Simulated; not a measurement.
InP: geometry relaxation (part 2 of 2)

InP (4 atoms in the cell); DFT PBE, scalar-relativistic, plane waves, PAW, no spin polarisation; cutoff 420 eV, 12×12×4 k-mesh, Gaussian smearing of 0.02 eV. The structure was built on a prototype by a generator; it need not be a known phase.

Geometry of the input (Å; fractional positions):
```
4.1444  0.0000  0.0000
-2.0722  3.5891  0.0000
0.0000  0.0000  6.7677
In 0.0000  0.0000  0.0000
P  0.0000  0.0000  0.3750
In 0.3333  0.6667  0.5000
P  0.3333  0.6667  0.8750
```

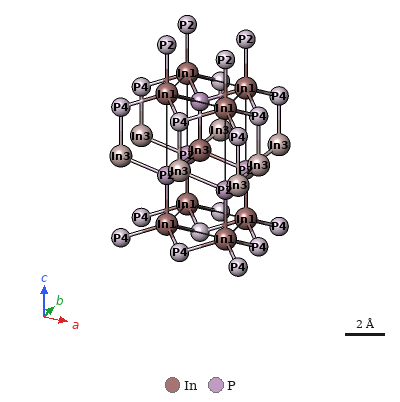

Figure 1. The geometry at step 2 of the log (ball-and-stick view of the cell of the calculation, seen slightly off an axis; neighbours outside the cell are drawn fainter; atoms are numbered from 1 in the order of the input).

### Output, continued
```
SCF iter   1: F=—  HF=-12707.993877 eV  |F-HF|=—  |Δ(HF+E_count)|=         —  Δρ=4.12e-4  dr2=2.63e-4  ethr=7.08e-7  ⟨swp⟩=3.1  Hψ=8081  notcnv=0
preconditioner: auto → Resta (q_TF=auto, 2.279 Å⁻¹)  ε∞=3.7  [insulator: Δε(μ)=0.502 eV  Ē_g=13.114 eV  σ=0.020 eV  W_gap=1.00  n_scr=22 (ndim 8)  ℏωp=21.7 eV  f_vac=0.033  D(μ)=0.00/eV (n_scr^D=0)  ε∞_Penn≈3.7]
SCF iter   2: F=—  HF=-12707.993811 eV  |F-HF|=—  |Δ(HF+E_count)|=   6.60e-5  Δρ=2.00e-4  dr2=5.46e-5  ethr=7.08e-7  ⟨swp⟩=2.0  Hψ=1535  notcnv=0
SCF iter   3: F=—  HF=-12707.993805 eV  |F-HF|=—  |Δ(HF+E_count)|=   5.63e-6  Δρ=5.52e-5  dr2=4.59e-6  ethr=1.52e-7  ⟨swp⟩=2.1  Hψ=1644  notcnv=0
SCF iter   4: F=—  HF=-12707.993807 eV  |F-HF|=—  |Δ(HF+E_count)|=   1.93e-6  Δρ=1.76e-5  dr2=5.10e-7  ethr=1.27e-8  ⟨swp⟩=2.7  Hψ=2313  notcnv=0
SCF iter   5: F=-12707.993808 eV  HF=-12707.993808 eV  |F-HF|=9.32e-8  |Δ(HF+E_count)|=   3.27e-7  Δρ=6.06e-6  dr2=4.74e-8  ethr=1.11e-9  ⟨swp⟩=11.5  Hψ=10155  notcnv=0
SCF 3 converged in 5 iterations: F = -12707.993808 eV  dr2 = 4.74e-8
relax step   3: F+E_penalty+E_count = -12707.99380759 eV  Δ(F+E_penalty+E_count) = -1.700e-3 eV  max|allowed force component| = 2.310e-3 eV/Å  Δτ_max = 0.0031 Å  P = -0.050 GPa  Ω = 105.886 Å³  energy of the carried Pulay correction = -1.239e-3 eV  (5 SCF iters, dr2 threshold 4.00e-7 eV, accepted)
Crystal: 4 atoms, lattice volume = 105.787 Å³
iter 1 solved again at ethr=1.59e-8 eV; its pass at ethr=3.10e-3 eV (dr2=5.74e-6 eV) is discarded
SCF iter   1: F=—  HF=-12707.993863 eV  |F-HF|=—  |Δ(HF+E_count)|=         —  Δρ=7.28e-5  dr2=6.09e-6  ethr=1.59e-8  ⟨swp⟩=3.4  Hψ=8316  notcnv=0
preconditioner: auto → Resta (q_TF=auto, 2.280 Å⁻¹)  ε∞=3.7  [insulator: Δε(μ)=0.504 eV  Ē_g=13.119 eV  σ=0.020 eV  W_gap=1.00  n_scr=22 (ndim 8)  ℏωp=21.7 eV  f_vac=0.033  D(μ)=0.00/eV (n_scr^D=0)  ε∞_Penn≈3.7]
SCF iter   2: F=—  HF=-12707.993857 eV  |F-HF|=—  |Δ(HF+E_count)|=   6.27e-6  Δρ=3.80e-5  dr2=1.66e-6  ethr=1.59e-8  ⟨swp⟩=2.1  Hψ=1464  notcnv=0
SCF iter   3: F=—  HF=-12707.993857 eV  |F-HF|=—  |Δ(HF+E_count)|=   8.81e-8  Δρ=7.92e-6  dr2=9.50e-8  ethr=4.62e-9  ⟨swp⟩=2.0  Hψ=1683  notcnv=0
SCF iter   4: F=-12707.993857 eV  HF=-12707.993857 eV  |F-HF|=1.22e-8  |Δ(HF+E_count)|=   5.60e-8  Δρ=2.62e-6  dr2=1.14e-8  ethr=3.24e-11  ⟨swp⟩=8.6  Hψ=9635  notcnv=0
SCF 4 converged in 4 iterations: F = -12707.993857 eV  dr2 = 1.14e-8
relax step   4: F+E_penalty+E_count = -12707.99385660 eV  Δ(F+E_penalty+E_count) = -4.901e-5 eV  max|allowed force component| = 2.743e-4 eV/Å  Δτ_max = 0.0007 Å  P = +0.004 GPa  Ω = 105.787 Å³  energy of the carried Pulay correction = -1.216e-3 eV  (4 SCF iters, dr2 threshold 1.17e-8 eV, accepted)
Initial wavefunctions: pseudopotential atomic-orbital guess (no wavefunctions were taken with the density)
iter 1 solved again at ethr=7.97e-7 eV; its pass at ethr=3.10e-3 eV (dr2=2.87e-4 eV) is discarded
SCF iter   1: F=—  HF=-12707.995099 eV  |F-HF|=—  |Δ(HF+E_count)|=         —  Δρ=7.67e-5  dr2=1.15e-6  ethr=7.97e-7  ⟨swp⟩=3.2  Hψ=10079  notcnv=0
preconditioner: auto → Resta (q_TF=auto, 2.280 Å⁻¹)  ε∞=3.7  [insulator: Δε(μ)=0.503 eV  Ē_g=13.119 eV  σ=0.020 eV  W_gap=1.00  n_scr=22 (ndim 8)  ℏωp=21.7 eV  f_vac=0.033  D(μ)=0.00/eV (n_scr^D=0)  ε∞_Penn≈3.7]
SCF iter   2: F=—  HF=-12707.995096 eV  |F-HF|=—  |Δ(HF+E_count)|=   3.02e-6  Δρ=3.45e-5  dr2=2.35e-7  ethr=3.21e-9  ⟨swp⟩=2.1  Hψ=2243  notcnv=0
SCF iter   3: F=—  HF=-12707.995097 eV  |F-HF|=—  |Δ(HF+E_count)|=   1.11e-6  Δρ=1.06e-5  dr2=2.63e-8  ethr=6.52e-10  ⟨swp⟩=2.9  Hψ=2201  notcnv=0
SCF iter   4: F=—  HF=-12707.995097 eV  |F-HF|=—  |Δ(HF+E_count)|=   9.43e-8  Δρ=6.05e-7  dr2=4.81e-10  ethr=7.30e-11  ⟨swp⟩=3.0  Hψ=2318  notcnv=0
SCF iter   5: F=—  HF=-12707.995097 eV  |F-HF|=—  |Δ(HF+E_count)|=  6.24e-10  Δρ=2.64e-7  dr2=1.26e-10  ethr=1.00e-12  ⟨swp⟩=8.6  Hψ=7455  notcnv=0
SCF iter   6: F=-12707.995097 eV  HF=-12707.995097 eV  |F-HF|=3.64e-12  |Δ(HF+E_count)|=  3.26e-10  Δρ=6.09e-8  dr2=4.24e-12  ethr=1.00e-12  ⟨swp⟩=7.0  Hψ=6146  notcnv=0
SCF 5 converged in 6 iterations: F = -12707.995097 eV  dr2 = 4.24e-12
relax step   5: F+E_penalty+E_count = -12707.99509682 eV  Δ(F+E_penalty+E_count) = -1.240e-3 eV  max|allowed force component| = 2.437e-4 eV/Å  Δτ_max = 0.0000 Å  P = +0.006 GPa  Ω = 105.787 Å³  stress off target by 8.81e-3 GPa  SCF on the basis re-selected at this cell (its energy is not comparable with the rows above)  (6 SCF iters)
basis re-selected at this cell: Δ(F+E_penalty+E_count) = -1.240e-3 eV, ΔP = +0.001 GPa vs the last step (what re-selecting the basis moved, of the pressure what is left beyond the Pulay correction that the steps carried, after the strain that the cell walked since its last selection, with what the two solves' SCF thresholds leave and, on support functions, any second-order correction that the steps lacked; it is no measure of the basis error at this ecutwfc). This SCF's stress stands 8.81e-3 GPa from its target on what of the cell is left free (relax.cell.stress_tol is 5.00e-2 GPa) and its largest allowed force component is 2.44e-4 eV/Å (relax.f_tol is 5.00e-3 eV/Å): within both
SCF converged after 6 iterations
Free energy (F): -12707.995097 eV
Harris-Foulkes:  -12707.995097 eV  (|F-HF|=3.64e-12)
Internal energy: -12707.995097 eV  (E = F + TS)
E sigma→0 (E₀):  -12707.995097 eV
Fermi energy:    6.676290 eV
--- Per-component energies (eV) ---
  E_band       = -122.252490
  E_kinetic    = 624.490572
  E_local      = -2861.021276  (includes V_loc(G=0)·N_el)
  E_nonlocal   = 802.630249
  E_hartree    = 1127.211825
  E_xc         = -551.998737
  E_vxc        = -318.131087  (∫ρ·V_xc dr)
  E_paw        = -9450.357385  (= ΣΔE_a)
  E_vpaw       = -624.644674  (= ΣTr[D̂ρ^β])
  E_aug_tail   = 0.000057  (compensation charges beyond the density's cutoff)
  E_ewald      = -2398.950402
  E_smearing   = -0.000000  (= −TS)
  E_closure    = 0.000000  (closes the sum)
  Σ components = -12707.995097   (vs F -12707.995097, Δ=0.00e0)
--- Forces (eV/Å), atoms counted from 1 ---
  atom   1  In     0.00000000     0.00000000    -0.00024380
  atom   2  P      0.00000000     0.00000000     0.00024369
  atom   3  In     0.00000000    -0.00000000    -0.00024380
  atom   4  P      0.00000000    -0.00000000     0.00024369
  max |Σ_I F_I| component: 2.11e-7 eV/Å
--- Stress (GPa, compression-positive) ---
        0.008809       0.000000       0.000000
        0.000000       0.008809       0.000000
        0.000000       0.000000      -0.000789
  P = ⅓ Tr σ = 0.0056 GPa (0.056 kbar)
--- Band table (eV; the first three rows and the last of 57) ---
  k-point 0: bands = ["-7.8122", "-7.7129", "-7.7079", "-7.7079", "-7.6888", "-7.6888", "-7.5986", "-7.5986", "-7.5699", "-7.5699", "-4.8134", "-3.2411", "0.9058", "5.4628", "5.4628", "6.3275", "6.4245", "6.4245", "6.9276", "7.5664", "10.3811", "10.3811"]
  k-point 1: bands = ["-7.7979", "-7.7277", "-7.7057", "-7.7057", "-7.6922", "-7.6922", "-7.5938", "-7.5938", "-7.5735", "-7.5735", "-4.6497", "-3.5815", "1.5457", "4.7963", "5.5826", "5.5826", "6.2568", "6.2568", "7.7230", "8.0502", "10.5293", "10.5349"]
  k-point 2: bands = ["-7.7630", "-7.7630", "-7.6996", "-7.6996", "-7.6996", "-7.6996", "-7.5831", "-7.5831", "-7.5831", "-7.5831", "-4.1911", "-4.1911", "3.0183", "3.0183", "5.8966", "5.8966", "5.8966", "5.8966", "8.1137", "8.1137", "10.9606", "10.9606"]
  k-point 56: bands = ["-7.8330", "-7.8330", "-7.6613", "-7.6613", "-7.6557", "-7.6557", "-7.5885", "-7.5885", "-7.5852", "-7.5852", "-2.7600", "-2.7600", "0.9371", "0.9371", "3.3850", "3.3850", "5.0609", "5.0609", "8.9030", "8.9030", "11.1022", "11.1022"]
--- Relaxed structure (4 steps of the walk, 4 accepted, 1 SCFs on fresh bases) ---
  F+E_penalty+E_count = -12707.99509682 eV   max|allowed force component| = 2.437e-4 eV/Å   (the final SCF, on the basis selected at the relaxed cell)
  cell:  # Å, volume = 105.7868 Å³
    - [4.2065607990734675, -2.9300822138927427e-7, 5.888576159844002e-18]
    - [-2.1032801457841703, 3.6429886610655013, -2.8775106374962427e-18]
    - [9.61600442908176e-18, 1.259160808018406e-19, 6.903136096575586]
  atoms:
    - { symbol: In, position: [3.239430530114356e-17, -2.3129646414259605e-17, 0.00014120653793102186] }
    - { symbol: P, position: [3.2368704744384096e-17, -2.3129646416318677e-17, 0.37485879346206913] }
    - { symbol: In, position: [0.3333333333333334, 0.6666666666666666, 0.500141206537931] }
    - { symbol: P, position: [0.3333333333333334, 0.6666666666666666, 0.8748587934620691] }
```

### Trajectory as extended XYZ (Å, eV, eV/Å), 5 frames, from step=1 to step=5
```
4
Lattice="4.1444 0.0000 0.0000 -2.0722 3.5891 0.0000 0.0000 0.0000 6.7677" Properties=species:S:1:pos:R:3:forces:R:3 step=1 energy=-12707.94386 pressure_GPa=3.32
In    0.0000    0.0000    0.0000    0.0000   0.0000  -0.0230
P     0.0000    0.0000    2.5379    0.0000   0.0000   0.0230
In    0.0000    2.3927    3.3838    0.0000   0.0000  -0.0230
P     0.0000    2.3927    5.9217    0.0000   0.0000   0.0230
4
Lattice="4.2149 0.0000 0.0000 -2.1075 3.6502 0.0000 0.0000 0.0000 6.9339" Properties=species:S:1:pos:R:3:forces:R:3 step=2 energy=-12707.99211 pressure_GPa=-0.49
In    0.0000    0.0000    0.0034    0.0000   0.0000  -0.0176
P     0.0000    0.0000    2.5968    0.0000   0.0000   0.0176
In    0.0000    2.4335    3.4704    0.0000   0.0000  -0.0176
P     0.0000    2.4335    6.0638    0.0000   0.0000   0.0176
4
Lattice="4.2092 0.0000 0.0000 -2.1046 3.6452 0.0000 0.0000 0.0000 6.9011" Properties=species:S:1:pos:R:3:forces:R:3 step=3 energy=-12707.99381 pressure_GPa=-0.05
In    0.0000    0.0000    0.0003    0.0000   0.0000   0.0023
P     0.0000    0.0000    2.5876    0.0000   0.0000  -0.0023
In    0.0000    2.4302    3.4508    0.0000   0.0000   0.0023
P     0.0000    2.4302    6.0382    0.0000   0.0000  -0.0023
4
Lattice="4.2066 0.0000 0.0000 -2.1033 3.6430 0.0000 0.0000 0.0000 6.9031" Properties=species:S:1:pos:R:3:forces:R:3 step=4 energy=-12707.99386 pressure_GPa=0.00
In    0.0000    0.0000    0.0010    0.0000   0.0000  -0.0003
P     0.0000    0.0000    2.5877    0.0000   0.0000   0.0003
In    0.0000    2.4287    3.4525    0.0000   0.0000  -0.0003
P     0.0000    2.4287    6.0393    0.0000   0.0000   0.0003
4
Lattice="4.2066 0.0000 0.0000 -2.1033 3.6430 0.0000 0.0000 0.0000 6.9031" Properties=species:S:1:pos:R:3:forces:R:3 step=5 energy=-12707.99510 pressure_GPa=0.01
In    0.0000    0.0000    0.0010    0.0000   0.0000  -0.0002
P     0.0000    0.0000    2.5877    0.0000   0.0000   0.0002
In    0.0000    2.4287    3.4525    0.0000   0.0000  -0.0002
P     0.0000    2.4287    6.0393    0.0000   0.0000   0.0002
```

### Key numbers

```json
{"quantity": "outcome", "value": "converged"}
{"quantity": "space group (tolerance 0.01 Å)", "value": "P6₃mc (186)"}
{"quantity": "electrons treated", "value": "36"}
{"quantity": "free energy", "value": "−12707.9951 eV"}
{"quantity": "Fermi energy", "value": "6.676 eV"}
{"quantity": "gap on the k-point mesh", "value": "0.50 eV"}
{"quantity": "pressure", "value": "0.01 GPa"}
{"quantity": "final volume", "value": "105.79 Å³"}
{"quantity": "largest force (length of the vector) at the end", "value": "under 0.001 eV/Å"}
{"quantity": "final cell", "value": "a = 4.207 Å, b = 4.207 Å, c = 6.903 Å, α = 90.00°, β = 90.00°, γ = 120.00°"}
{"quantity": "hardware", "value": "1 thread of Arm Neoverse V1, 24 GiB of memory available, shared host"}
{"quantity": "wall time", "value": "78 s"}
{"quantity": "peak memory", "value": "0.41 GiB"}
```
